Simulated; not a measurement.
**Geometry relaxation of AlP (part 1 of 2)**

- system: AlP (P6₃/mmc, 4 atoms in the cell)
- method: DFT, PBE, PAW with the program's default frozen-core files, scalar-relativistic, no spin polarisation

The structure was built on a prototype by a generator; it need not be a known phase. Its volume is 0.70 times that of the source entry. It belongs to a series of runs on one base structure; here: NiAs relaxed under pressure, PAW files.

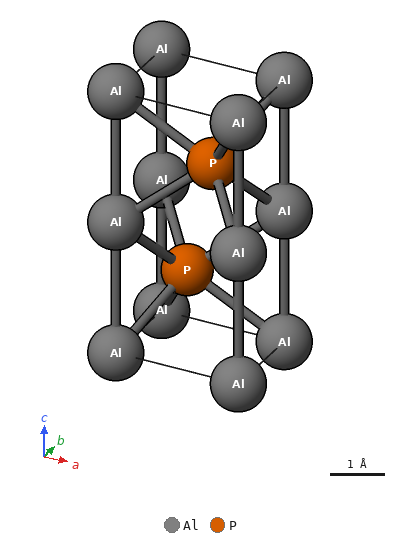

The structure as given in the input (ball-and-stick view of the cell of the calculation, seen slightly off an axis).

### Input file
```yaml
crystal:
  lattice:
    - [3.239846472, 0.0, 0.0]
    - [-1.619923236, 2.8057893491, 0.0]
    - [0.0, 0.0, 5.0217620316]
  atoms:
    - { symbol: Al, position: [0.0, 0.0, 0.0] }
    - { symbol: Al, position: [0.0, 0.0, 0.5] }
    - { symbol: P, position: [0.3333333333, 0.6666666667, 0.25] }
    - { symbol: P, position: [0.6666666667, 0.3333333333, 0.75] }
kpoints:
  mp_grid: { grid: [12, 12, 7] }
scf:
  occupations: { method: fermi_dirac, width: 0.08 }
hamiltonian:
  xc: pbe
  pseudopotentials: { kind: paw }
output:
  forces: true
  stress: true
  eigenvalues: true
  write_density: true
  write_potential: true
  elf: true
  volumetric_format: npy
relax:
  f_tol: 0.005
  max_steps: 40
  cell: { p_target: 76.0, stress_tol: 0.038 }
```

Run as:
```bash
dft run input.yaml --threads 1 --pin off --max-ram 3584MiB --backend cpu --events-out ev --progress --plain --runs-dir out
```

### The program's output
```
Engine: dft, x86_64-unknown-linux-gnu
Pseudopotentials: kind: paw
Pseudopotential: Al, paw, valence charge 3, recommended cutoff 420 eV (normal), Al.paw
Pseudopotential: P, paw, valence charge 5, recommended cutoff 420 eV (normal), P.paw
Functional definition: PBE
  parameter kappa = 0.804
  parameter beta = 0.06672455060314922
  exchange = pbe_x(kappa = kappa, mu = beta*pi^2/3)
  correlation = pbe_c(beta = beta)
Crystal: 4 atoms, lattice volume = 45.649 Å³
Basis set: ecut = 420 eV, 905 PW (Γ), exchange–correlation on 48×48×72 points (8 copies of the dense FFT grid, shifted against one another)
Bands: 12, of which v1, the nominal top of the filled ones, is band 8 counted from 1 (7 counted from 0)
Symmetry: 24 space group operations
Space group: P63/mmc (ITA 194), of the structure as read, at distance tolerance 3.6e-5 Å
k-points: 76 of 1008
Non-local potential: Al, projectors of the file, l = 0: 2, l = 1: 2, l = 2: 1
Non-local potential: P, projectors of the file, l = 0: 2, l = 1: 2, l = 2: 2
PAW form: soft (Blöchl's): semilocal exchange-correlation on the pseudo side does not see the compensation charge
PAW one-centre angular grid: Al, 110 points (default); XC on 64 Gauss nodes
PAW one-centre angular grid: P, 110 points (default); XC on 64 Gauss nodes
Initial density: superposition of atomic densities (neutral atoms: chi_scale 0, normalization atom), corrected by the library's trained network
Initial wavefunctions: pseudopotential atomic-orbital guess
Functional: x = pbe(κ = 0.804, μ = 0.2195149727645171), c = pbe(β = 0.06672455060314922)
SCF iter   1: F=—  HF=-2584.461780 eV  |F-HF|=—  |Δ(HF+E_count)|=         —  Δρ=3.07e-3  dr2=3.20e-3  ethr=1.77e-3  ⟨swp⟩=7.1  Hψ=7120  notcnv=0
preconditioner: auto → none  [metal: Δε(μ)=0.112 eV  Ē_g=10.253 eV  σ=0.080 eV  W_gap=0.32  n_scr=8 (ndim 8)  ℏωp=22.0 eV  f_vac=0.000  D(μ)=0.48/eV (n_scr^D=2)  sad-step TF]
SCF iter   2: F=—  HF=-2584.461406 eV  |F-HF|=—  |Δ(HF+E_count)|=   3.74e-4  Δρ=1.70e-3  dr2=9.33e-4  ethr=2.00e-5  ⟨swp⟩=1.9  Hψ=1841  notcnv=0
SCF iter   3: F=—  HF=-2584.461276 eV  |F-HF|=—  |Δ(HF+E_count)|=   1.30e-4  Δρ=3.48e-4  dr2=8.18e-5  ethr=5.83e-6  ⟨swp⟩=2.5  Hψ=1561  notcnv=0
SCF iter   4: F=—  HF=-2584.461318 eV  |F-HF|=—  |Δ(HF+E_count)|=   4.19e-5  Δρ=9.05e-5  dr2=4.52e-6  ethr=5.11e-7  ⟨swp⟩=2.6  Hψ=1548  notcnv=0
SCF iter   5: F=—  HF=-2584.461316 eV  |F-HF|=—  |Δ(HF+E_count)|=   1.39e-6  Δρ=3.76e-5  dr2=9.27e-7  ethr=2.82e-8  ⟨swp⟩=2.0  Hψ=1520  notcnv=0
SCF iter   6: F=-2584.461316 eV  HF=-2584.461316 eV  |F-HF|=6.16e-8  |Δ(HF+E_count)|=   3.43e-7  Δρ=1.13e-5  dr2=8.41e-8  ethr=6.25e-10  ⟨swp⟩=6.5  Hψ=6119  notcnv=0
SCF 1 converged in 6 iterations: F = -2584.461316 eV  dr2 = 8.41e-8
  greatest PAW one-centre occupation: 0.803 electrons in one spin orbital (limit 2), on the P atom at site 3 (counted from 0), in its partial waves of l = 0
relax step   1: F+E_penalty+E_count = -2584.46131579 eV  Δ(F+E_penalty+E_count) = +0.000e0 eV  max|allowed force component| = 4.348e-16 eV/Å  Δτ_max = 0.0000 Å  P = +75.842 GPa  Ω = 45.649 Å³  (6 SCF iters, dr2 threshold 1.00e-7 eV, accepted)
Crystal: 4 atoms, lattice volume = 45.525 Å³
Initial density: handed on by an earlier stage of this run
Initial wavefunctions: those handed on with the density
iter 1 solved again at ethr=1.25e-5 eV; its pass at ethr=3.10e-3 eV (dr2=2.01e-3 eV) is discarded
SCF iter   1: F=—  HF=-2584.435872 eV  |F-HF|=—  |Δ(HF+E_count)|=         —  Δρ=2.30e-3  dr2=1.99e-3  ethr=1.25e-5  ⟨swp⟩=1.1  Hψ=7254  notcnv=0
preconditioner: auto → none  [metal: Δε(μ)=0.049 eV  Ē_g=10.244 eV  σ=0.080 eV  W_gap=0.15  n_scr=8 (ndim 8)  ℏωp=22.0 eV  f_vac=0.000  D(μ)=0.59/eV (n_scr^D=2)]
SCF iter   2: F=—  HF=-2584.435372 eV  |F-HF|=—  |Δ(HF+E_count)|=   5.00e-4  Δρ=8.79e-4  dr2=1.85e-4  ethr=1.24e-5  ⟨swp⟩=2.2  Hψ=1531  notcnv=0
SCF iter   3: F=—  HF=-2584.435426 eV  |F-HF|=—  |Δ(HF+E_count)|=   5.38e-5  Δρ=2.34e-4  dr2=1.13e-5  ethr=1.15e-6  ⟨swp⟩=1.5  Hψ=1127  notcnv=0
SCF iter   4: F=-2584.435429 eV  HF=-2584.435429 eV  |F-HF|=4.15e-8  |Δ(HF+E_count)|=   3.50e-6  Δρ=2.63e-5  dr2=1.56e-7  ethr=2.50e-9  ⟨swp⟩=8.3  Hψ=7081  notcnv=0
SCF 2 converged in 4 iterations: F = -2584.435429 eV  dr2 = 1.56e-7
  greatest PAW one-centre occupation: 0.804 electrons in one spin orbital (limit 2), on the P atom at site 3 (counted from 0), in its partial waves of l = 0
relax step   2: F+E_penalty+E_count = -2584.43542923 eV  Δ(F+E_penalty+E_count) = +2.589e-2 eV  max|allowed force component| = 6.476e-16 eV/Å  Δτ_max = 0.0000 Å  P = +76.817 GPa  Ω = 45.525 Å³  energy of the carried Pulay correction = +9.869e-5 eV  (4 SCF iters, dr2 threshold 4.00e-7 eV, accepted)
Crystal: 4 atoms, lattice volume = 45.599 Å³
Basis set: ecut = 420 eV, 893 PW (Γ), exchange–correlation on 48×48×72 points (8 copies of the dense FFT grid, shifted against one another)
iter 1 solved again at ethr=7.75e-6 eV; its pass at ethr=3.10e-3 eV (dr2=1.24e-3 eV) is discarded
SCF iter   1: F=—  HF=-2584.481699 eV  |F-HF|=—  |Δ(HF+E_count)|=         —  Δρ=1.91e-3  dr2=1.22e-3  ethr=7.75e-6  ⟨swp⟩=1.2  Hψ=7169  notcnv=0
preconditioner: auto → none  [metal: Δε(μ)=0.092 eV  Ē_g=10.223 eV  σ=0.080 eV  W_gap=0.26  n_scr=8 (ndim 8)  ℏωp=22.0 eV  f_vac=0.000  D(μ)=0.45/eV (n_scr^D=2)]
SCF iter   2: F=—  HF=-2584.481410 eV  |F-HF|=—  |Δ(HF+E_count)|=   2.89e-4  Δρ=7.81e-4  dr2=1.51e-4  ethr=7.64e-6  ⟨swp⟩=2.0  Hψ=1470  notcnv=0
SCF iter   3: F=—  HF=-2584.481416 eV  |F-HF|=—  |Δ(HF+E_count)|=   6.00e-6  Δρ=1.49e-4  dr2=4.89e-6  ethr=9.47e-7  ⟨swp⟩=2.0  Hψ=1349  notcnv=0
SCF iter   4: F=-2584.481416 eV  HF=-2584.481416 eV  |F-HF|=7.39e-10  |Δ(HF+E_count)|=   9.46e-7  Δρ=1.92e-5  dr2=9.79e-8  ethr=2.50e-9  ⟨swp⟩=10.4  Hψ=7499  notcnv=0
SCF 3 converged in 4 iterations: F = -2584.481416 eV  dr2 = 9.79e-8
relax step   3: F+E_penalty+E_count = -2584.48141648 eV  Δ(F+E_penalty+E_count) = -4.599e-2 eV  max|allowed force component| = 4.441e-16 eV/Å  Δτ_max = 0.0000 Å  P = +76.108 GPa  Ω = 45.599 Å³  energy of the carried Pulay correction = +1.025e-4 eV  (4 SCF iters, dr2 threshold 4.00e-7 eV, accepted)
Crystal: 4 atoms, lattice volume = 45.608 Å³
iter 1 solved again at ethr=1.73e-6 eV; its pass at ethr=3.10e-3 eV (dr2=2.76e-4 eV) is discarded
SCF iter   1: F=—  HF=-2584.485864 eV  |F-HF|=—  |Δ(HF+E_count)|=         —  Δρ=8.67e-4  dr2=2.48e-4  ethr=1.73e-6  ⟨swp⟩=2.3  Hψ=7075  notcnv=0
preconditioner: auto → none  [metal: Δε(μ)=0.034 eV  Ē_g=10.215 eV  σ=0.080 eV  W_gap=0.11  n_scr=8 (ndim 8)  ℏωp=22.0 eV  f_vac=0.000  D(μ)=0.43/eV (n_scr^D=2)]
SCF iter   2: F=—  HF=-2584.485811 eV  |F-HF|=—  |Δ(HF+E_count)|=   5.28e-5  Δρ=3.71e-4  dr2=3.67e-5  ethr=1.55e-6  ⟨swp⟩=2.0  Hψ=1349  notcnv=0
SCF iter   3: F=—  HF=-2584.485809 eV  |F-HF|=—  |Δ(HF+E_count)|=   1.93e-6  Δρ=5.78e-5  dr2=7.44e-7  ethr=2.29e-7  ⟨swp⟩=1.8  Hψ=1257  notcnv=0
SCF iter   4: F=-2584.485810 eV  HF=-2584.485810 eV  |F-HF|=1.28e-9  |Δ(HF+E_count)|=   1.69e-7  Δρ=9.22e-6  dr2=2.12e-8  ethr=2.50e-9  ⟨swp⟩=9.2  Hψ=6892  notcnv=0
SCF 4 converged in 4 iterations: F = -2584.485810 eV  dr2 = 2.12e-8
relax step   4: F+E_penalty+E_count = -2584.48580963 eV  Δ(F+E_penalty+E_count) = -4.393e-3 eV  max|allowed force component| = 1.388e-16 eV/Å  Δτ_max = 0.0000 Å  P = +75.918 GPa  Ω = 45.608 Å³  energy of the carried Pulay correction = +1.171e-4 eV  (4 SCF iters, dr2 threshold 4.00e-7 eV, accepted)
Crystal: 4 atoms, lattice volume = 45.606 Å³
iter 1 solved again at ethr=4.20e-7 eV; its pass at ethr=3.10e-3 eV (dr2=6.73e-5 eV) is discarded
SCF iter   1: F=—  HF=-2584.485208 eV  |F-HF|=—  |Δ(HF+E_count)|=         —  Δρ=4.19e-4  dr2=6.09e-5  ethr=4.20e-7  ⟨swp⟩=2.4  Hψ=6914  notcnv=0
preconditioner: auto → none  [metal: Δε(μ)=0.034 eV  Ē_g=10.218 eV  σ=0.080 eV  W_gap=0.11  n_scr=8 (ndim 8)  ℏωp=22.0 eV  f_vac=0.000  D(μ)=0.43/eV (n_scr^D=2)]
SCF iter   2: F=—  HF=-2584.485200 eV  |F-HF|=—  |Δ(HF+E_count)|=   7.62e-6  Δρ=1.76e-4  dr2=8.36e-6  ethr=3.80e-7  ⟨swp⟩=2.0  Hψ=1427  notcnv=0
SCF iter   3: F=-2584.485200 eV  HF=-2584.485200 eV  |F-HF|=2.53e-8  |Δ(HF+E_count)|=   5.67e-7  Δρ=3.08e-5  dr2=2.14e-7  ethr=2.50e-9  ⟨swp⟩=7.6  Hψ=6450  notcnv=0
SCF 5 converged in 3 iterations: F = -2584.485200 eV  dr2 = 2.14e-7
relax step   5: F+E_penalty+E_count = -2584.48519987 eV  Δ(F+E_penalty+E_count) = +6.098e-4 eV  max|allowed force component| = 3.238e-16 eV/Å  Δτ_max = 0.0000 Å  P = +75.996 GPa  Ω = 45.606 Å³  energy of the carried Pulay correction = +1.090e-4 eV  (3 SCF iters, dr2 threshold 4.00e-7 eV, accepted)
Initial wavefunctions: pseudopotential atomic-orbital guess (no wavefunctions were taken with the density)
iter 1 solved again at ethr=2.37e-7 eV; its pass at ethr=3.10e-3 eV (dr2=3.79e-5 eV) is discarded
SCF iter   1: F=—  HF=-2584.485480 eV  |F-HF|=—  |Δ(HF+E_count)|=         —  Δρ=6.72e-5  dr2=3.66e-7  ethr=2.37e-7  ⟨swp⟩=3.1  Hψ=9639  notcnv=0
SCF iter   2: F=—  HF=-2584.485488 eV  |F-HF|=—  |Δ(HF+E_count)|=   8.06e-6  Δρ=3.41e-5  dr2=8.78e-8  ethr=2.29e-9  ⟨swp⟩=2.1  Hψ=1477  notcnv=0
SCF iter   3: F=—  HF=-2584.485489 eV  |F-HF|=—  |Δ(HF+E_count)|=   3.46e-7  Δρ=4.68e-6  dr2=5.65e-9  ethr=5.49e-10  ⟨swp⟩=2.0  Hψ=1520  notcnv=0
SCF iter   4: F=—  HF=-2584.485489 eV  |F-HF|=—  |Δ(HF+E_count)|=   2.09e-9  Δρ=5.52e-7  dr2=1.48e-10  ethr=3.53e-11  ⟨swp⟩=2.8  Hψ=1555  notcnv=0
SCF iter   5: F=-2584.485489 eV  HF=-2584.485489 eV  |F-HF|=2.73e-12  |Δ(HF+E_count)|=  2.73e-11  Δρ=1.17e-7  dr2=2.72e-12  ethr=1.00e-12  ⟨swp⟩=6.7  Hψ=4691  notcnv=0
SCF 6 converged in 5 iterations: F = -2584.485489 eV  dr2 = 2.72e-12
relax step   6: F+E_penalty+E_count = -2584.48548878 eV  Δ(F+E_penalty+E_count) = -2.889e-4 eV  max|allowed force component| = 3.886e-16 eV/Å  Δτ_max = 0.0000 Å  P = +76.007 GPa  Ω = 45.606 Å³  stress off target by 7.45e-2 GPa  SCF on the basis re-selected at this cell (its energy is not comparable with the rows above)  (5 SCF iters)
basis re-selected at this cell: Δ(F+E_penalty+E_count) = -2.889e-4 eV, ΔP = +0.011 GPa vs the last step (what re-selecting the basis moved, of the pressure what is left beyond the Pulay correction that the steps carried, after the strain that the cell walked since its last selection, with what the two solves' SCF thresholds leave and, on support functions, any second-order correction that the steps lacked; it is no measure of the basis error at this ecutwfc). This SCF's stress stands 7.45e-2 GPa from its target on what of the cell is left free (relax.cell.stress_tol is 3.80e-2 GPa) and its largest allowed force component is 3.89e-16 eV/Å (relax.f_tol is 5.00e-3 eV/Å): not within both, so this SCF does not close the relaxation
iter 1 solved again at ethr=2.81e-9 eV; its pass at ethr=3.10e-3 eV (dr2=4.50e-7 eV) is discarded
SCF iter   1: F=—  HF=-2584.485639 eV  |F-HF|=—  |Δ(HF+E_count)|=         —  Δρ=3.56e-5  dr2=4.04e-7  ethr=2.81e-9  ⟨swp⟩=2.3  Hψ=6920  notcnv=0
SCF iter   2: F=—  HF=-2584.485645 eV  |F-HF|=—  |Δ(HF+E_count)|=   5.84e-6  Δρ=1.58e-5  dr2=7.22e-8  ethr=2.52e-9  ⟨swp⟩=2.6  Hψ=1558  notcnv=0
SCF iter   3: F=-2584.485645 eV  HF=-2584.485645 eV  |F-HF|=3.38e-10  |Δ(HF+E_count)|=   7.67e-9  Δρ=1.72e-6  dr2=1.25e-9  ethr=8.68e-11  ⟨swp⟩=7.4  Hψ=5093  notcnv=0
SCF 7 converged in 3 iterations: F = -2584.485645 eV  dr2 = 1.25e-9
relax step   7: F+E_penalty+E_count = -2584.48564523 eV  Δ(F+E_penalty+E_count) = -1.565e-4 eV  max|allowed force component| = 7.401e-17 eV/Å  Δτ_max = 0.0000 Å  P = +76.000 GPa  Ω = 45.606 Å³  energy of the carried Pulay correction = +6.154e-8 eV  (3 SCF iters, dr2 threshold 1.39e-8 eV, accepted)
iter 1 solved again at ethr=2.43e-7 eV; its pass at ethr=3.10e-3 eV (dr2=3.90e-5 eV) is discarded
SCF iter   1: F=—  HF=-2584.485638 eV  |F-HF|=—  |Δ(HF+E_count)|=         —  Δρ=4.13e-6  dr2=7.89e-9  ethr=2.43e-7  ⟨swp⟩=3.1  Hψ=9636  notcnv=0
eigensolver tolerance schedule: the retry pair's looser diagonalisation over-reported the residual by 4936.87 of it (diagonalisation noise at 0.63 of the residual, at the tolerance the schedule requests for it); recorded, not acted on — ethr = c·dr2/N_el stays at c = 1.0e-1
SCF iter   2: F=—  HF=-2584.485644 eV  |F-HF|=—  |Δ(HF+E_count)|=   5.86e-6  Δρ=1.75e-6  dr2=1.48e-9  ethr=4.93e-11  ⟨swp⟩=3.1  Hψ=1892  notcnv=0
SCF iter   3: F=—  HF=-2584.485644 eV  |F-HF|=—  |Δ(HF+E_count)|=  3.63e-10  Δρ=9.04e-7  dr2=3.01e-10  ethr=9.24e-12  ⟨swp⟩=2.0  Hψ=1470  notcnv=0
SCF iter   4: F=-2584.485644 eV  HF=-2584.485644 eV  |F-HF|=1.36e-12  |Δ(HF+E_count)|=  1.68e-11  Δρ=1.08e-7  dr2=2.65e-12  ethr=1.00e-12  ⟨swp⟩=4.9  Hψ=5244  notcnv=0
SCF 8 converged in 4 iterations: F = -2584.485644 eV  dr2 = 2.65e-12
relax step   8: F+E_penalty+E_count = -2584.48564435 eV  Δ(F+E_penalty+E_count) = +8.824e-7 eV  max|allowed force component| = 1.943e-16 eV/Å  Δτ_max = 0.0000 Å  P = +76.000 GPa  Ω = 45.606 Å³  stress off target by 2.89e-4 GPa  SCF on the basis re-selected at this cell (its energy is not comparable with the rows above)  (4 SCF iters)
```

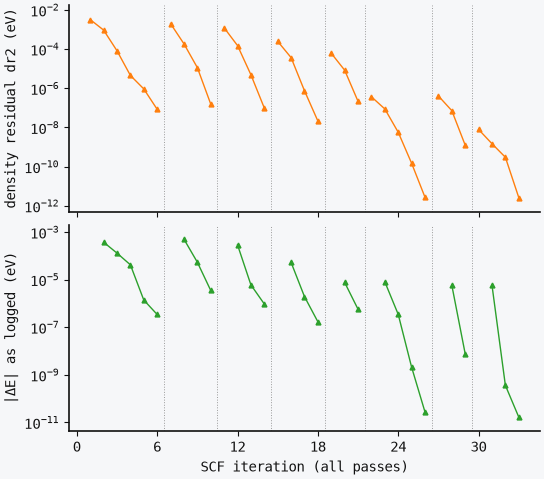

Convergence of the self-consistent field: density residual dr2 and size of the energy change against the SCF iteration. The dotted lines part the SCF passes of the relaxation: geometry steps, rejected trials and re-solves on a re-selected basis. The 8 passes take 3 to 6 iterations each, 33 in all.

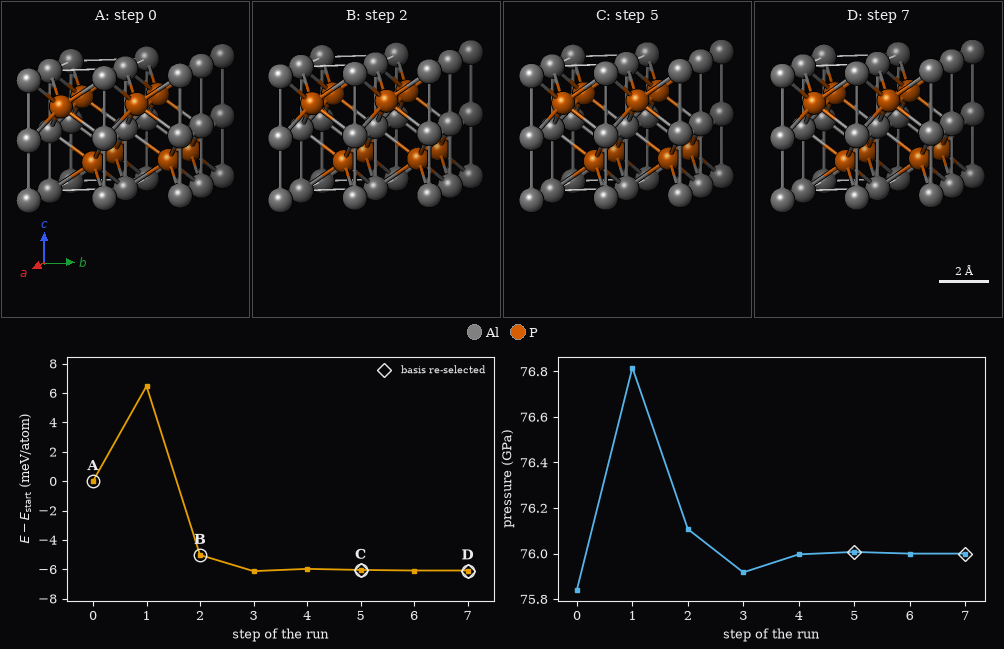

Frames of the relaxation (ball-and-stick view of the cell of the calculation, repeated 2 × 2 × 1, seen slightly off an axis) above the curves, on which the letters mark them (the first geometry is step 0 here and step 1 in the log).

Time and hardware: the run behind this (4 atoms in its input) took 17 s of wall time on one thread of Intel Xeon Platinum 8488C (Sapphire Rapids), with a peak memory of 0.39 GiB. The host was shared with other jobs. The program was a development build.
